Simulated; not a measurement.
# Run report: TlBiTe2, Wannier-function calculation

- system: TlBiTe2 (4 atoms in the cell)
- method: DFT, PBE, plane waves, PAW

The structure was built on a prototype by a generator; it need not be a known phase. The geometry comes from this level: r2SCAN.

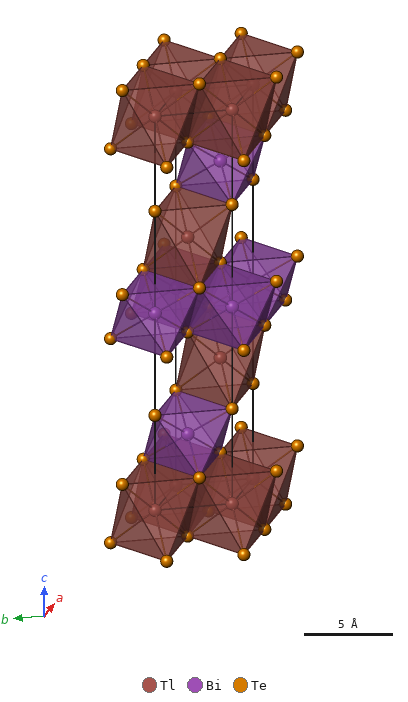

The structure as given in the input (polyhedral view of the cell 3 times as large as that of the calculation, set on its symmetry axes, seen at an oblique angle; polyhedra are completed across the faces of the cell).

## Input file
```yaml
crystal:
  lattice:
    - [2.2773087974, 1.3148048472, 7.9396391512]
    - [-2.2773087974, 1.3148048472, 7.9396391512]
    - [0.0, -2.6296096944, 7.9396391512]
  atoms:
    - { symbol: Tl, position: [1.0, 0.0, 0.0] }
    - { symbol: Bi, position: [0.5, 0.5, 0.5] }
    - { symbol: Te, position: [0.2408639345, 0.2408639345, 0.2408639345] }
    - { symbol: Te, position: [0.7591360655, 0.7591360655, 0.7591360655] }
kpoints:
  mp_grid: { grid: [6, 6, 6] }
  band_path:
    path:
      - [[0.0, 0.0, 0.0], [0.5, 0.5, 0.5], [0.8150510765425, 0.1849489234575, 0.5]]
      - [[0.5, -0.1849489234575, 0.1849489234575], [0.5, -6.919045384986e-17, 1.488539071555e-18], [0.0, 0.0, 0.0], [0.3424744617287, -0.3424744617287, 1.202572925265e-17]]
      - [[0.6575255382713, -1.383809076997e-16, 0.3424744617287], [0.5, -1.383809076997e-16, 0.5], [0.0, 0.0, 0.0]]
    npoints: 10
hamiltonian:
  xc: pbe
scf:
  occupations: { method: fixed }
  n_extra_bands: 6
output:
  forces: false
  stress: false
  eigenvalues: true
  wannier:
    kmesh: [4, 4, 4]
    projections: [{ species: Si, l: p }]
    minimise: true
    write_hr: true
    conv_tol: 1.0e-08
    max_iter: 1000
    disentanglement: { window: [-2.02, 20.42], frozen_window: [0.98, 9.22] }
```

Machine: 4 threads of Arm Neoverse N1, 60 GiB of memory available, shared host.

Launch command:
```bash
dft run input.yaml --threads 4 --pin off --max-ram 3686MiB --backend cpu --events-out ev --progress --plain --runs-dir out
```

## Log
```
Error: inconsistent input (output.wannier.projections[].species, crystal.atoms): output.wannier: Si is not a species of this cell
```

## What the run reported

| quantity | value |
| --- | --- |
| outcome | refused by the program |
| space group (tolerance 0.01 Å) | R-3m (166) |

Some settings of this run were drawn to be unusual or wrong. The program refused the input: “inconsistent input (output.wannier.projections[].species, crystal.atoms): output.wannier: Si is not a species of this cell”

The run behind this (4 atoms in its input) lasted 0.08 s of wall time on 4 threads of Arm Neoverse N1. The machine was shared with other jobs. The program was a development build.
